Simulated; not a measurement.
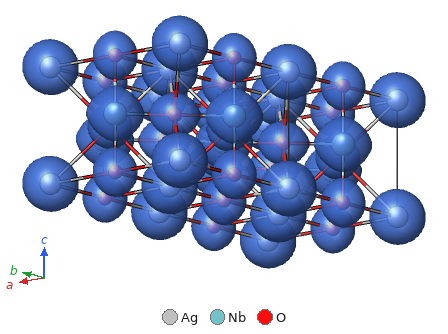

Figure. NbAgO$_{3}$. Isosurface of the valence electron density at 1 e/Å³ (blue), seen at an oblique angle. Sticks mark near contacts.

Space group Cmmm; started from the cubic perovskite prototype, which need not be the ambient phase; changed on purpose from its base cell (shear xy strain +0.5%).

Method: DFT, HSE06, plane waves, PAW.

Core electrons are frozen (PAW), and the valence fields are smoothed inside the atomic spheres.

Input file:

```
crystal:
  lattice:
    - [3.9614587813, 0.009903647, 0.0]
    - [0.009903647, 3.9614587813, 0.0]
    - [0.0, 0.0, 3.9614587813]
  atoms:
    - { symbol: Ag, position: [0.0, 0.0, 0.0] }
    - { symbol: Nb, position: [0.5, 0.5, 0.5] }
    - { symbol: O, position: [0.5, 0.5, 0.0] }
    - { symbol: O, position: [0.5, 0.0, 0.5] }
    - { symbol: O, position: [0.0, 0.5, 0.5] }
kpoints:
  mp_grid: { grid: [4, 4, 4] }
  band_path:
    path: [[0.0, 0.0, 0.0], [0.0, 0.5, 0.0], [0.5, 0.5, 0.0], [0.5, 0.5, 0.5]]
    npoints: 1
hamiltonian:
  xc: hse06
scf:
  occupations: { method: fixed }
  n_extra_bands: 5
output:
  forces: true
  stress: true
  eigenvalues: true
  write_density: true
  write_potential: true
  elf: true
  volumetric_format: npy
```

Run with:

```sh
dft run input.yaml --threads 2 --pin off --max-ram 2211MiB --backend cpu --events-out ev --progress --plain --runs-dir out
```

Below, planes, directions and counts refer to the conventional cell (a = 5.59 Å, b = 5.62 Å, c = 3.96 Å, α = 90.00°, β = 90.00°, γ = 90.00°).

**What does this surface tell about the bonding?**

At this value the density breaks into separate islands; it holds about 75 % of the electrons treated as valence (semicore included). It bridges none of the near contacts. It is pinched off along the shortest Nb–O (1.98 Å) and Ag–O (2.79 Å) contacts. On the grid the lowest density along these lines, outside the cores, is 0.87 e/Å³ (Nb–O, 1.98 Å) and 0.13 e/Å³ (Ag–O, 2.79 Å).

Time and hardware: the HSE06 single point behind this (5 atoms in its input) took 17 s of wall time on 2 threads (processor not recorded). The program was a development build.
